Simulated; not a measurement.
Consider BiTe.

```cif
data_structure
_symmetry_space_group_name_H-M 'P 1'
_symmetry_Int_Tables_number 1
_cell_length_a 7.3409
_cell_length_b 7.3409
_cell_length_c 7.3409
_cell_angle_alpha 90.000
_cell_angle_beta 90.000
_cell_angle_gamma 90.000
_cell_volume 395.59
loop_
_atom_site_label
_atom_site_type_symbol
_atom_site_fract_x
_atom_site_fract_y
_atom_site_fract_z
_atom_site_occupancy
Bi1 Bi 0.50000 0.50000 0.00000 1
Bi2 Bi 0.00000 0.50000 0.50000 1
Bi3 Bi 0.00000 0.00000 0.00000 1
Bi4 Bi 0.50000 0.00000 0.50000 1
Te1 Te 0.25000 0.75000 0.25000 1
Te2 Te 0.75000 0.75000 0.75000 1
Te3 Te 0.75000 0.25000 0.25000 1
Te4 Te 0.25000 0.25000 0.75000 1
```

Space group F-43m; started from the zincblende prototype, which need not be the ambient phase; changed on purpose from its base cell (volume × 1.040); computed without spin polarisation.

Theory: DFT PBE, scalar-relativistic, plane waves, PAW.

Q: What can the converged valence pseudo-density and electron localisation function tell about the bonding?

A: Bi–Te (3.18 Å): ρ at the midpoint is about 0.24 e/Å³; the ELF peaks at about 0.65 in the valence shell of Te, 1.3 Å from its nucleus, and drops to about 0.35 between the two atoms.

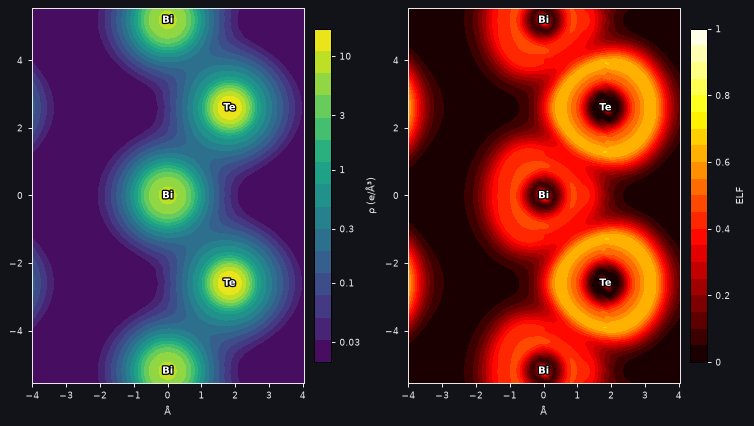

Computed valence pseudo-density and electron localisation function on the (011) plane of the conventional cell, in this order. 

In a PAW calculation such maps are meaningful between the atoms, not at the nuclei.

The PBE single point behind this (2 atoms in its input) needed 4.9 s of wall time on 2 threads of Arm Neoverse V1, with a peak memory of 0.41 GiB. Launch command: `dft run input.yaml --threads 2 --pin off --max-ram 2662MiB --backend cpu --events-out ev --progress --plain --runs-dir out`. The host was shared, and the program was a development build.
